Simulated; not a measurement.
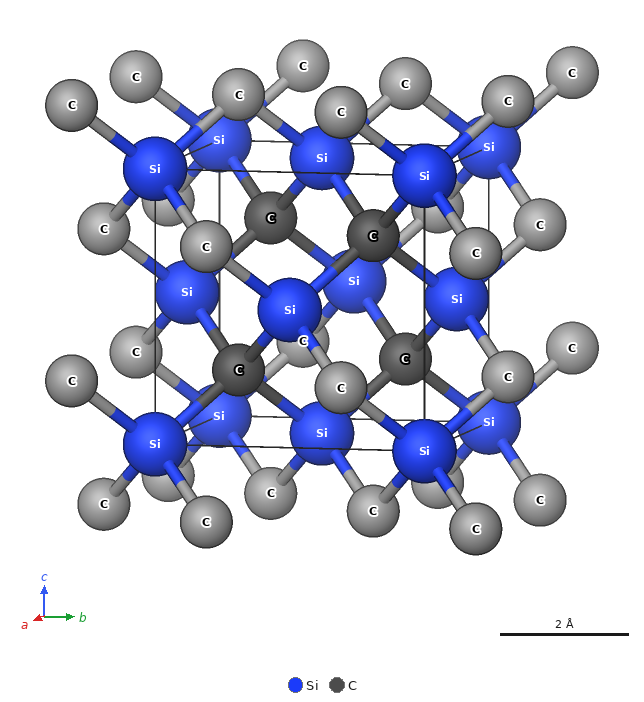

Fig. 1: The structure (ball-and-stick view of the cell 4 times as large as that of the calculation, set on its symmetry axes, seen slightly off an axis; neighbours outside the cell are drawn fainter). An atom can appear more than once, as a periodic image.

# Band-structure calculation, with input and output: SiC

System: SiC (F-43m, 2 atoms in the cell).
Method: DFT, PBEsol, PAW with the program's default frozen-core files, scalar-relativistic, no spin polarisation.

It belongs to a series of runs on one base structure; here: volume scaled by 1, PAW files.

## What the program printed
```
Engine: dft, aarch64-unknown-linux-gnu
Pseudopotentials: kind: paw
Pseudopotential: Si, paw, valence charge 4, recommended cutoff 420 eV (normal), Si.paw
Pseudopotential: C, paw, valence charge 4, recommended cutoff 420 eV (normal), C.paw
Functional definition: PBEsol
  exchange = pbesol_x
  correlation = pbesol_c
Crystal: 2 atoms, lattice volume = 20.675 Å³
Basis set: ecut = 420 eV, 411 PW (Γ), exchange–correlation on 48×48×48 points (8 copies of the dense FFT grid, shifted against one another)
Bands: 8, of which v1, the nominal top of the filled ones, is band 4 counted from 1 (3 counted from 0)
Symmetry: 24 space group operations
Space group: F-43m (ITA 216), of the structure as read, at distance tolerance 2.7e-5 Å
k-points: 120 of 3375 (time reversal used)
Non-local potential: Si, projectors of the file, l = 0: 2, l = 1: 2, l = 2: 2
Non-local potential: C, projectors of the file, l = 0: 2, l = 1: 2, l = 2: 1
PAW form: soft (Blöchl's): semilocal exchange-correlation on the pseudo side does not see the compensation charge
PAW frozen core: Si, regenerated for the run's functional, and the local potential with it (the file was generated under x = pbe(κ = 0.804, μ = 0.2195149727645171), c = pbe(β = 0.06672455060314922))
PAW frozen core: C, regenerated for the run's functional, and the local potential with it (the file was generated under x = pbe(κ = 0.804, μ = 0.2195149727645171), c = pbe(β = 0.06672455060314922))
PAW one-centre angular grid: Si, 110 points (default); XC on 64 Gauss nodes
PAW one-centre angular grid: C, 110 points (default); XC on 64 Gauss nodes
Initial density: superposition of atomic densities (neutral atoms: chi_scale 0, normalization atom), corrected by the library's trained network
Initial wavefunctions: pseudopotential atomic-orbital guess
Functional: x = pbesol(κ = 0.804, μ = 0.12345679012345678), c = pbesol(β = 0.046)
SCF iter   1: F=—  HF=-868.711114 eV  |F-HF|=—  |Δ(HF+E_count)|=         —  Δρ=8.23e-3  dr2=1.69e-2  ethr=1.77e-3  ⟨swp⟩=5.3  Hψ=7758  notcnv=0
preconditioner: auto → none  [insulator: Δε(μ)=1.190 eV  Ē_g=13.954 eV  σ=0.100 eV  W_gap=0.99  n_scr=0 (ndim 8)  ℏωp=23.1 eV  f_vac=0.000  D(μ)=0.00/eV (n_scr^D=0)  ε∞_Penn≈3.7]
SCF iter   2: F=—  HF=-868.706480 eV  |F-HF|=—  |Δ(HF+E_count)|=   4.63e-3  Δρ=2.40e-3  dr2=9.82e-4  ethr=2.11e-4  ⟨swp⟩=2.0  Hψ=2149  notcnv=0
SCF iter   3: F=—  HF=-868.706207 eV  |F-HF|=—  |Δ(HF+E_count)|=   2.73e-4  Δρ=7.39e-4  dr2=7.21e-5  ethr=1.23e-5  ⟨swp⟩=2.7  Hψ=1414  notcnv=0
SCF iter   4: F=—  HF=-868.706207 eV  |F-HF|=—  |Δ(HF+E_count)|=   1.67e-7  Δρ=1.01e-4  dr2=9.28e-7  ethr=9.02e-7  ⟨swp⟩=2.0  Hψ=1439  notcnv=0
iter 5 did not close the SCF: its close was put off for the readings that it lacked (scf_convergence_deferred on its scf_iter line)
SCF iter   5: F=-868.706208 eV  HF=-868.706208 eV  |F-HF|=5.64e-9  |Δ(HF+E_count)|=   6.44e-7  Δρ=7.80e-6  dr2=1.09e-8  ethr=1.16e-8  ⟨swp⟩=2.2  Hψ=1410  notcnv=0
SCF iter   6: F=-868.706208 eV  HF=-868.706208 eV  |F-HF|=3.41e-13  |Δ(HF+E_count)|=   2.85e-9  Δρ=1.87e-6  dr2=4.40e-10  ethr=1.36e-10  ⟨swp⟩=4.9  Hψ=4426  notcnv=0
SCF 1 converged in 6 iterations: F = -868.706208 eV  dr2 = 4.40e-10
  greatest PAW one-centre occupation: 0.643 electrons in one spin orbital (limit 2), on the C atom at site 1 (counted from 0), in its partial waves of l = 0
```

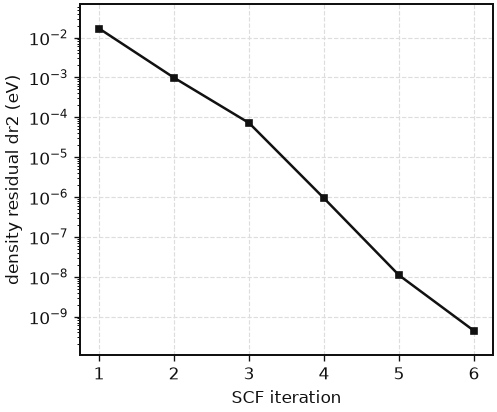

Fig. 2: Convergence of the self-consistent field: density residual dr2 against the SCF iteration. The residual falls at every step.

```
NSCF: frozen V_eff on 57 k-points
SCF converged after 6 iterations
Free energy (F): -868.706208 eV
Harris-Foulkes:  -868.706208 eV  (|F-HF|=3.41e-13)
Internal energy: -868.706181 eV  (E = F + TS)
E sigma→0 (E₀):  -868.706194 eV
Entropy (-TS):   -0.000027 eV (-0.013 meV/atom)
Fermi energy:    10.155896 eV
--- Per-component energies (eV) ---
  E_band       = 28.136264
  E_kinetic    = 135.293718
  E_local      = -103.739413  (includes V_loc(G=0)·N_el)
  E_nonlocal   = 51.991014
  E_hartree    = 31.526153
  E_xc         = -104.623679
  E_vxc        = -109.152802  (∫ρ·V_xc dr)
  E_paw        = -594.344668  (= ΣΔE_a)
  E_vpaw       = -9.308472  (= ΣTr[D̂ρ^β])
  E_aug_tail   = 0.000011  (compensation charges beyond the density's cutoff)
  E_ewald      = -284.861977
  E_core_change = 0.052661  (= ΣΔE_core)
  E_smearing   = -0.000027  (= −TS)
  E_closure    = 0.000000  (closes the sum)
  Σ components = -868.706208   (vs F -868.706208, Δ=0.00e0)
--- Forces (eV/Å), atoms counted from 1 ---
  atom   1  Si     0.00000000    -0.00000000    -0.00000000
  atom   2  C     -0.00000000     0.00000000     0.00000000
  max |Σ_I F_I| component: 1.85e-16 eV/Å
--- Stress (GPa, compression-positive) ---
        0.001698      -0.000000      -0.000000
        0.000000       0.001698       0.000000
        0.000000       0.000000       0.001698
  P = ⅓ Tr σ = 0.0017 GPa (0.017 kbar)
--- Band table (eV; the first three rows and the last of 120) ---
  k-point 0: bands = ["-5.9991", "9.4284", "9.4284", "9.4284", "15.6054", "16.6770", "16.6770", "16.6770"]
  k-point 1: bands = ["-5.9117", "8.9445", "9.3661", "9.3661", "15.7934", "16.7517", "16.7937", "16.7937"]
  k-point 2: bands = ["-5.6511", "7.7651", "9.2014", "9.2014", "15.8182", "17.0655", "17.0655", "17.3006"]
  k-point 119: bands = ["-0.7464", "2.3737", "4.1730", "5.0478", "14.4444", "18.2192", "19.1432", "19.5541"]
--- Löwdin populations: 2 sites ---
  site symbol       q [e]
     0     Si      2.9632
     1      C      4.9602
  spilling = 0.009572 (of n_electrons = 8.000000)
```

## File dos.tsv
```
# E-E_F[eV]	g_bin_mean(E)[states/eV]	N(E)
# format = dft-dos/2
# fermi_ev = 10.155896
# fermi_mp_grid = 15 15 15
# fermi_mp_shift = 0 0 0
# g_bin_mean(E): the states in a bin one row spacing wide, centred on E, divided by that spacing. States that the method places at a single energy (under output.dos.method: tetrahedron, those of a tetrahedron whose four corners have one energy) are counted whole in the row whose bin holds that energy (on the edge of two bins, in the lower row). The sum of g_bin_mean over a run of rows, times the row spacing, is the number of states from half a spacing under the first of them to half a spacing over the last (a plain sum, not the trapezoid rule).
-14.000000	3.101557e-1	4.128110e-1
-13.800000	3.312165e-1	4.768919e-1
-13.600000	3.547645e-1	5.454356e-1
-13.400000	3.807567e-1	6.189049e-1
-13.200000	4.113819e-1	6.979745e-1
-13.000000	4.493000e-1	7.837878e-1
-12.800000	5.014965e-1	8.784071e-1
-12.600000	6.053823e-1	9.876396e-1
-12.400000	6.610222e-1	1.119418e0
-12.200000	6.186896e-1	1.245809e0
-12.000000	6.101086e-1	1.367766e0
-11.800000	5.898348e-1	1.488792e0
-11.600000	5.780547e-1	1.604905e0
-11.400000	5.946099e-1	1.721544e0
-11.200000	6.738488e-1	1.843611e0
-11.000000	4.178850e-1	1.976269e0
-10.800000	0.000000e0	2.000000e0
-10.600000	0.000000e0	2.000000e0
-10.400000	0.000000e0	2.000000e0
-10.200000	0.000000e0	2.000000e0
-10.000000	0.000000e0	2.000000e0
-9.800000	0.000000e0	2.000000e0
-9.600000	0.000000e0	2.000000e0
-9.400000	0.000000e0	2.000000e0
-9.200000	6.096456e-2	2.003153e0
-9.000000	1.782330e-1	2.027180e0
-8.800000	2.390469e-1	2.070231e0
-8.600000	3.207545e-1	2.125201e0
-8.400000	4.743767e-1	2.201643e0
-8.200000	7.176557e-1	2.320296e0
-8.000000	1.280546e0	2.514883e0
-7.800000	1.183335e0	2.787619e0
-7.600000	6.673959e-1	2.965290e0
-7.400000	5.168277e-1	3.077575e0
-7.200000	4.454934e-1	3.175020e0
-7.000000	3.726989e-1	3.255068e0
-6.800000	3.445027e-1	3.326607e0
-6.600000	3.137404e-1	3.392660e0
-6.400000	2.953936e-1	3.450721e0
-6.200000	4.604909e-1	3.523148e0
-6.000000	6.712735e-1	3.633273e0
-5.800000	7.197743e-1	3.780667e0
-5.600000	6.975734e-1	3.923566e0
-5.400000	6.482178e-1	4.057202e0
-5.200000	6.752613e-1	4.186189e0
-5.000000	7.218176e-1	4.327966e0
-4.800000	7.499199e-1	4.475959e0
-4.600000	7.592764e-1	4.626082e0
-4.400000	8.171913e-1	4.782915e0
-4.200000	9.260588e-1	4.955363e0
-4.000000	1.056029e0	5.152772e0
-3.800000	1.118656e0	5.375444e0
-3.600000	1.103084e0	5.596700e0
-3.400000	1.094020e0	5.817384e0
-3.200000	1.057398e0	6.032176e0
-3.000000	1.070963e0	6.244183e0
-2.800000	1.049987e0	6.457577e0
-2.600000	1.039158e0	6.665294e0
-2.400000	1.038537e0	6.874006e0
-2.200000	1.037936e0	7.079745e0
-2.000000	1.045120e0	7.290504e0
-1.800000	9.179986e-1	7.493650e0
-1.600000	6.708403e-1	7.648111e0
-1.400000	5.413206e-1	7.768779e0
-1.200000	4.418311e-1	7.865468e0
-1.000000	3.417536e-1	7.945539e0
-0.800000	1.175492e-1	7.996504e0
-0.600000	0.000000e0	8.000000e0
-0.400000	0.000000e0	8.000000e0
-0.200000	0.000000e0	8.000000e0
0.000000	0.000000e0	8.000000e0
0.200000	0.000000e0	8.000000e0
0.400000	0.000000e0	8.000000e0
0.600000	6.330872e-3	8.000072e0
0.800000	3.551687e-2	8.003983e0
1.000000	6.464039e-2	8.014413e0
1.200000	8.334623e-2	8.029096e0
1.400000	1.069078e-1	8.047991e0
1.600000	1.331677e-1	8.072102e0
1.800000	1.572872e-1	8.101085e0
2.000000	1.839468e-1	8.135094e0
2.200000	2.156160e-1	8.174963e0
2.400000	2.468358e-1	8.221334e0
2.600000	2.758092e-1	8.273523e0
2.800000	3.090505e-1	8.331899e0
3.000000	3.457251e-1	8.397315e0
3.200000	3.860640e-1	8.470366e0
3.400000	4.294894e-1	8.551868e0
3.600000	4.959662e-1	8.643194e0
3.800000	6.110335e-1	8.752975e0
4.000000	7.607537e-1	8.888317e0
4.200000	1.004570e0	9.067608e0
4.400000	8.489313e-1	9.255533e0
4.600000	7.236140e-1	9.412638e0
4.800000	9.254896e-1	9.565793e0
5.000000	8.184504e-1	9.759229e0
5.200000	6.422660e-1	9.901330e0
5.400000	5.633084e-1	1.001962e1
5.600000	5.455205e-1	1.012849e1
5.800000	4.935767e-1	1.024475e1
6.000000	3.580876e-1	1.031298e1
6.200000	6.646726e-1	1.041422e1
6.400000	9.880636e-1	1.057811e1
6.600000	1.441099e0	1.081845e1
6.800000	2.156448e0	1.118500e1
7.000000	1.349156e0	1.155419e1
7.200000	1.167630e0	1.179331e1
7.400000	1.178320e0	1.203733e1
7.600000	1.001372e0	1.224472e1
7.800000	1.182386e0	1.245273e1
8.000000	1.089383e0	1.270083e1
```

## File populations.tsv
```
# site	symbol	l	j	q
# orbitals = lowdin
# n_electrons = 8.000000
# spilling = 0.009572
0	Si	0_3S	-	0.909059
0	Si	1_3P	-	2.054161
1	C	0_2S	-	1.152321
1	C	1_2P	-	3.807886
```

## File rho_z.tsv
```
# z_ang	rho[e/angstrom^3]
# format = dft-planar-average/11
# lattice	0.000000000	2.178401847	2.178401847
# lattice	2.178401847	0.000000000	2.178401847
# lattice	2.178401847	2.178401847	0.000000000
# sites	2
# site	14	0.000000000	0.000000000	0.000000000
# site	6	1.089200924	1.089200924	1.089200924
0.000000	4.121477e-1
0.128364	4.783826e-1
0.256727	5.414668e-1
0.385091	5.919636e-1
0.513454	6.214725e-1
0.641818	6.258369e-1
0.770181	6.068844e-1
0.898545	5.705298e-1
1.026908	5.229476e-1
1.155272	4.687909e-1
1.283636	4.122521e-1
1.411999	3.580388e-1
1.540363	3.105533e-1
1.668726	2.726308e-1
1.797090	2.451713e-1
1.925453	2.274446e-1
2.053817	2.177031e-1
2.182181	2.140700e-1
2.310544	2.154983e-1
2.438908	2.224843e-1
2.567271	2.371269e-1
2.695635	2.622624e-1
2.823998	3.000814e-1
2.952362	3.508707e-1
```

## File v_z.tsv
```
# z_ang	v_es[eV]	v_tot[eV]
# format = dft-planar-average/11
# xc	pbesol
# density_cutoff_ev	1680
# datasets	Si=:simpson_from_first_knot:soft:shift=-540422	C=:simpson_from_first_knot:soft:shift=-124771
# lattice	0.000000000	2.178401847	2.178401847
# lattice	2.178401847	0.000000000	2.178401847
# lattice	2.178401847	2.178401847	0.000000000
# sites	2
# site	14	0.000000000	0.000000000	0.000000000
# site	6	1.089200924	1.089200924	1.089200924
0.000000	-4.392851e0	-1.746679e1
0.128364	-5.209250e0	-1.865900e1
0.256727	-5.835554e0	-1.949757e1
0.385091	-6.078745e0	-1.978223e1
0.513454	-5.783009e0	-1.935229e1
0.641818	-4.836822e0	-1.813171e1
0.770181	-3.198849e0	-1.615541e1
0.898545	-1.008324e0	-1.360453e1
1.026908	1.435351e0	-1.075067e1
1.155272	3.902543e0	-7.804771e0
1.283636	6.275018e0	-4.924791e0
1.411999	8.316473e0	-2.387860e0
1.540363	9.730601e0	-5.200642e-1
1.668726	1.038955e1	5.026404e-1
1.797090	1.042685e1	7.922086e-1
1.925453	9.988494e0	5.054386e-1
2.053817	9.082776e0	-3.607632e-1
2.182181	7.624636e0	-1.894996e0
2.310544	5.668425e0	-4.033696e0
2.438908	3.470547e0	-6.573016e0
2.567271	1.303952e0	-9.286037e0
2.695635	-6.347729e-1	-1.189680e1
2.823998	-2.235493e0	-1.417248e1
2.952362	-3.453081e0	-1.600750e1
```

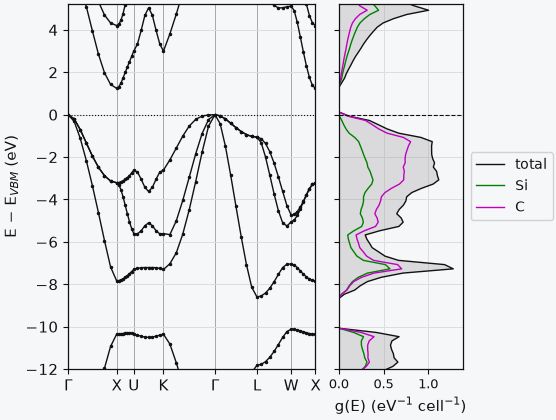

Fig. 3: Band structure along Γ–X–U–K–Γ–L–W–X and density of states (projected on Löwdin-orthogonalised atomic shells), with energies from the valence-band top. There is a gap of 1.24 eV on this path, indirect, from Γ to X.

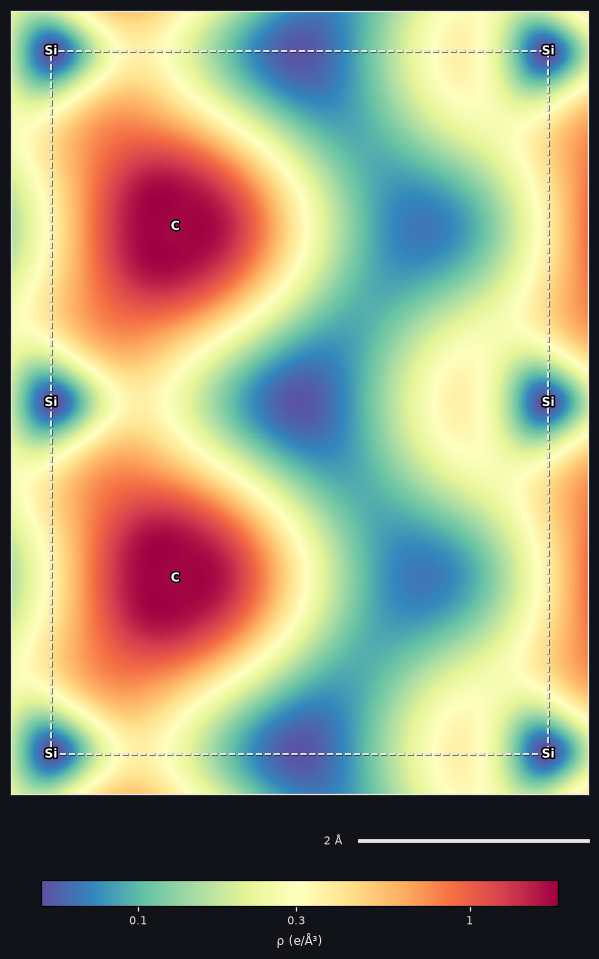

Fig. 4: Valence charge density (pseudo) on the (110) plane of the conventional cell. Si–C (1.89 Å): the density is about 0.88 e/Å³ at the midpoint. Away from the nuclei the density in this plane falls to 0.05 e/Å³ at its lowest. The plotted fields are those of the smooth pseudo-waves, so they aren't physical inside the PAW spheres.

This output came from the following input.

## Input
```yaml
crystal:
  lattice:
    - [0.0, 2.1784018475, 2.1784018475]
    - [2.1784018475, 0.0, 2.1784018475]
    - [2.1784018475, 2.1784018475, 0.0]
  atoms:
    - { symbol: Si, position: [0.0, 0.0, 0.0] }
    - { symbol: C, position: [0.25, 0.25, 0.25] }
kpoints:
  mp_grid: { grid: [15, 15, 15] }
  band_path:
    path:
      - [0.0, 0.0, 0.0]
      - [-0.5, -0.5, 0.0]
      - [-0.375, -0.375, 0.25]
      - [-0.375, 0.0, 0.375]
      - [0.0, 0.0, 0.0]
      - [0.0, 0.0, 0.5]
      - [-0.5, -0.25, 0.25]
      - [-0.5, -0.5, 0.0]
    npoints: 8
scf:
  occupations: { method: fermi_dirac, width: 0.1 }
hamiltonian:
  xc: pbesol
  pseudopotentials: { kind: paw }
output:
  forces: true
  stress: true
  eigenvalues: true
  populations: true
  dos: { projected: true, de: 0.2, e_range: [-14, 8] }
  write_density: true
  write_potential: true
  elf: true
  volumetric_format: npy
```

Launched with:
```bash
dft run input.yaml --threads 1 --pin off --max-ram 2048MiB --backend cpu --events-out ev --progress --plain --runs-dir out
```

## Summary

```tsv
quantity	value
outcome	converged
space group (tolerance 0.01 Å)	F-43m (216)
electrons treated	8
free energy	−868.7062 eV
Fermi energy	10.156 eV
pressure	0.00 GPa
electronic character	gap of 1.24 eV
largest force (length of the vector)	under 0.001 eV/Å
hardware	1 thread of Arm Neoverse V2, 112 GiB of memory available, shared host
wall time	3.6 s
peak memory	0.29 GiB
```
